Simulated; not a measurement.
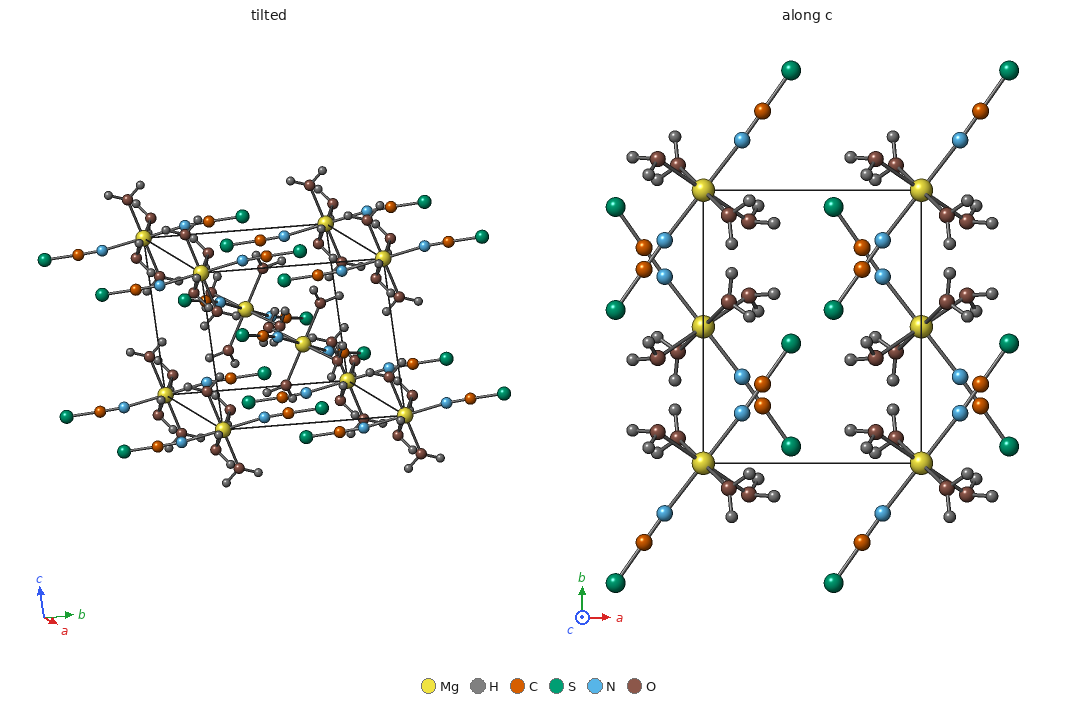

Ball-and-stick drawing of the structure, looking slightly off an axis and along the c axis. One conventional unit cell is outlined, and atoms on its boundary appear in each equivalent place. Finite groups of bonded atoms are drawn whole.

Cell constants: a = 7.87 Å, b = 9.03 Å, c = 7.49 Å, α = 90.00°, β = 113.63°, γ = 90.00°.

The composition is MgH8C2S2N2O4.

Question: To which atoms is each C bonded?

Answer: Each C has one S and one N in a nearly linear arrangement (about 1.6 Å to S, 1.2 Å to N).

Question: How is Mg coordinated?

Answer: Four O and two N in an octahedral arrangement (about 2.1 to 2.2 Å to O, 2.1 Å to N).

Question: What is the topology of the bonding, in broad terms?

Answer: The bonds build separate MgH8C2S2N2O4 groups.

The model was built from a structure as deposited in the Crystallography Open Database. Earlier steps of the study may have refined or changed the cell and positions. It went into a calculation with the program.

The run behind this (38 atoms in its input) took 9.8 min (wall time) on one thread of Intel Xeon Platinum 8488C (Sapphire Rapids). The host was shared with other jobs. The program was a development build.
